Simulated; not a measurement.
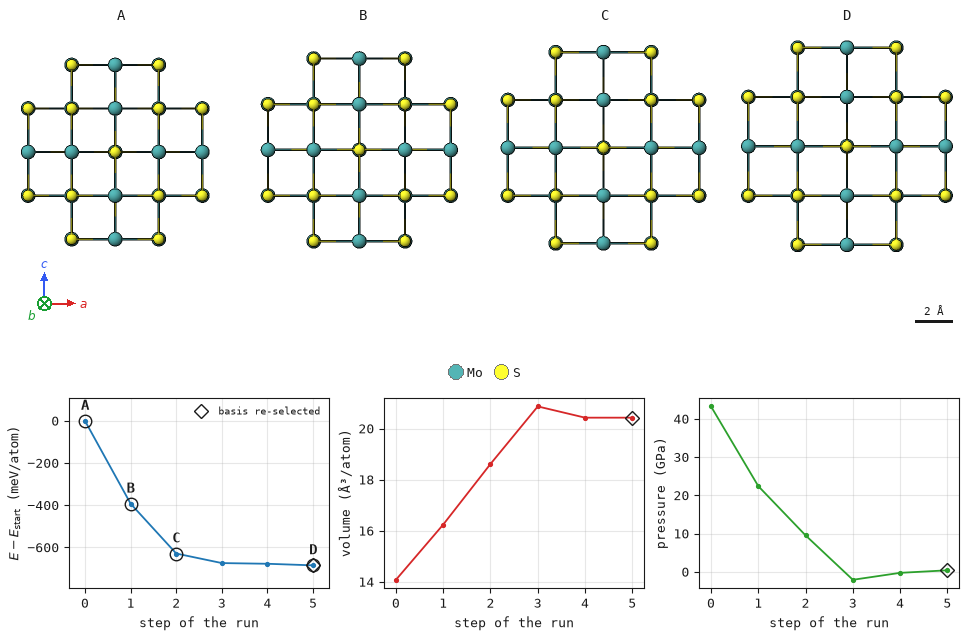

Frames of a relaxation of solid MoS (built on the rock salt type) (coarse preliminary run), marked on the history of the run. A ball-and-stick model of the conventional cell (4 times the calculation's cell), seen along the b axis. Lengths and directions refer to the drawn axes.

The calculation used an electronic-structure code, DFT PBE+U, scalar-relativistic, plane waves, PAW.

The input:
```yaml
crystal:
  lattice:
    - [0.0, 2.414875608, 2.414875608]
    - [2.414875608, 0.0, 2.414875608]
    - [2.414875608, 2.414875608, 0.0]
  atoms:
    - { symbol: Mo, position: [0.0, 0.0, 0.0], spin: 2.3 }
    - { symbol: S, position: [0.5, 0.5, 0.5] }
basis:
  ecutwfc: 420
kpoints:
  mp_grid: { grid: [8, 8, 8] }
hamiltonian:
  xc: pbe
  hubbard: { sites: [{ species: Mo, l: d, u_eff: 4.38 }] }
scf:
  occupations: { method: gaussian, width: 0.1 }
output:
  forces: true
  stress: true
  eigenvalues: true
  populations: true
magnetization:
  spin_polarized: true
relax:
  adjacent_minimum: "off"
  f_tol: 0.05
  max_steps: 80
  cell: { stress_tol: 0.5 }
```

Command:
```bash
dft run input.yaml --threads 1 --pin off --max-ram 2560MiB --backend cpu --events-out ev --progress --plain --runs-dir out
```

What happens along the run?

Answer. The energy falls by 685 meV per atom in 4 accepted moves (5 points after the start). All forces vanish by symmetry, so only the cell relaxes. Pressure: 43.27 GPa at the start and 0.41 GPa at the end. The SCF was repeated once at an unchanged geometry on a basis and grid sized afresh for the cell, which shifted the energy by 7.5 meV per atom at most. No atom moves by more than 0.005 Å relative to the cell. The drawn cell changes as follows: a = b = c 4.830 → 5.467 Å (+13.2 %); the volume changes by +45.1 %. Among the contacts that change: Mo1–S2 2.415 → 2.734 Å. The space group stays Fm-3m (No. 225). The run took 24 s on 1 thread of Intel(R) Xeon(R) Platinum 8259CL CPU @ 2.50GHz (Skylake/Cascade Lake), with other jobs on the host, peak memory 0.4 GiB. Energy changes below include the shifts from bases selected anew. From step 0 to 1: volume +15.3 %, energy −393 meV per atom. From step 1 to 2: volume +14.6 %, energy −236 meV per atom. From step 2 to 5: volume +9.7 %, energy −56.0 meV per atom.

```csv
step,"E − E(0), meV/atom","pressure, GPa","volume, Å³/atom",note
0,0.00,43.27,14.083,
1,-392.56,22.42,16.244,
2,-628.84,9.54,18.616,
3,-674.06,-2.07,20.868,
4,-677.36,-0.25,20.428,
5,-684.84,0.41,20.428,"same geometry, new basis"
```
